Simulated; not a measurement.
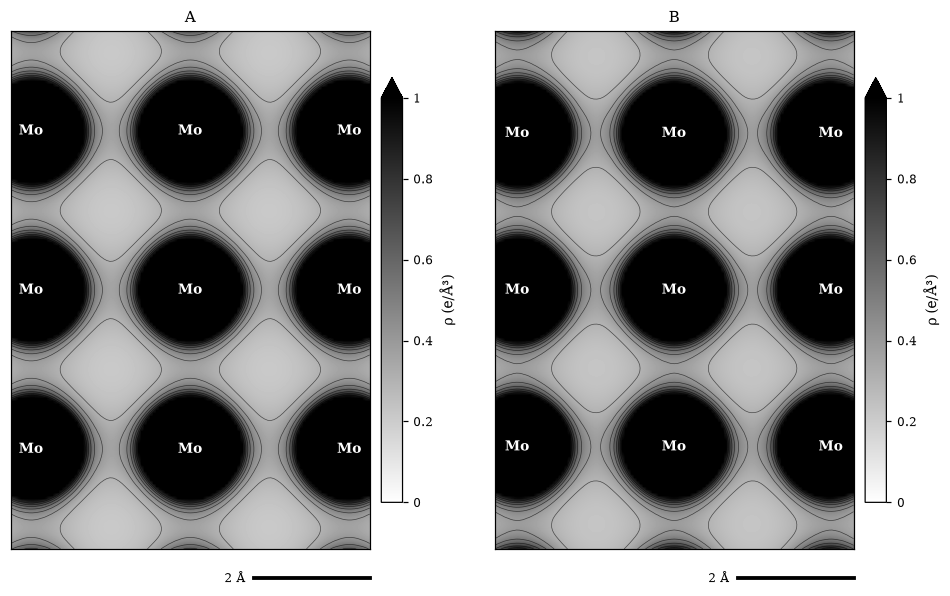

Mo. The valence pseudo-density of two cells that differ in size, on the (101) plane of each (indices in the axes of the calculation cell), at one length scale and on one colour scale; one has 14.1 and the other 14.8 Å³ an atom.

These are results of an electronic-structure code, DFT, PBE, plane waves (420 eV) with PAW, scalar-relativistic, not measurements.

Which is the denser cell? Describe the effect of the change.

Panel B is the smaller cell, by 4 % in volume. From the larger cell to the smaller, the shortest Mo–Mo contact goes from 2.75 to 2.71 Å, and the density at its midpoint from 0.36 to 0.39 e/Å³; the pressure goes from 24 to 40 GPa.

Run times: of two timed runs behind this (PBE equation of state), the shorter took 1.9 s of wall time and the longer 2.3 s, on one thread of Intel Xeon Platinum 8259CL (Skylake/Cascade Lake). Shared hosts; development build.
